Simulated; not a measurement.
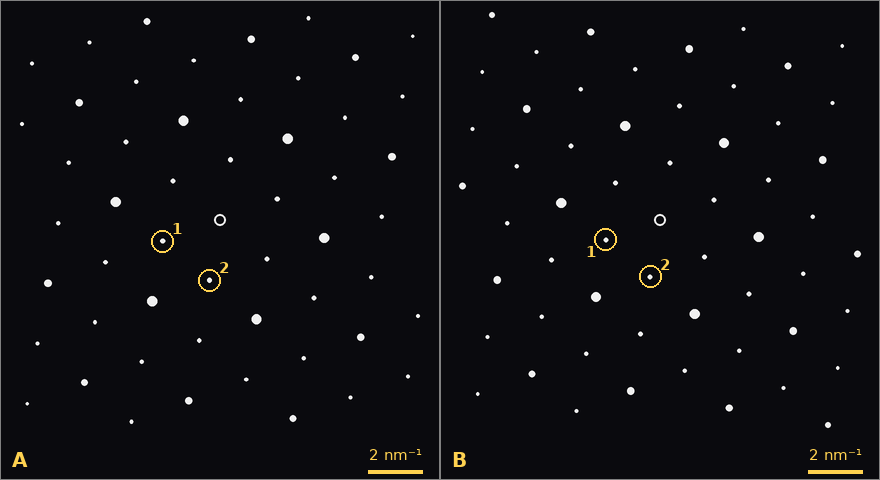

Kinematic electron diffraction patterns (120 kV, B = 0.5 Å², same scale) along [001] of the run's own cell, for the start and the end of one relaxation of Ca2Sb with DFT PBE, scalar-relativistic, plane waves, PAW. k mesh 12×12×12. The start is a generated model structure, and the relaxation ends in the nearest stationary point of its symmetry, not necessarily the ground state. Spot 1 is -1 0 0 and spot 2 is 0 -1 0 in both.

Start structure:

```
CELL_PARAMETERS angstrom
5.32322 0.00000 0.00000
-2.66161 4.61004 0.00000
0.00000 0.00000 3.81741
ATOMIC_POSITIONS crystal
Ca 0.33333 0.66667 0.47830
Ca 0.66667 0.33333 0.52170
Sb 0.00000 0.00000 0.00000
```

> Which pattern belongs to the start structure, and which to the relaxed one?

B is the start: its cell gives d(1) = 4.610 Å, d(2) = 4.610 Å and an angle of 60.0°. A is the relaxed structure, with d(1) = 4.362 Å (-5.4 %), d(2) = 4.362 Å (-5.4 %) and 60.0°.

> Summarise the relaxation behind the change.

The volume changed by +11.6 % to 34.86 Å³ an atom; with the mean shift removed, the atoms moved by up to 1.07 Å relative to the cell; the space group stayed P-3m1 (No. 164); the free energy fell by 380 meV an atom. Relaxed cell: a = 5.037 Å, b = 5.037 Å, c = 4.760 Å, α = 90.00°, β = 90.00°, γ = 120.00°.

Run time: the PBE cell relaxation behind this (3 atoms in its input) took 5.4 min on one thread of Intel Xeon Platinum 8488C (Sapphire Rapids), with a peak memory of 0.66 GiB. Command: `dft run input.yaml --threads 1 --pin off --max-ram 2560MiB --backend cpu --events-out ev --progress --plain --runs-dir out`. The host was shared with other jobs. The program was a development build.
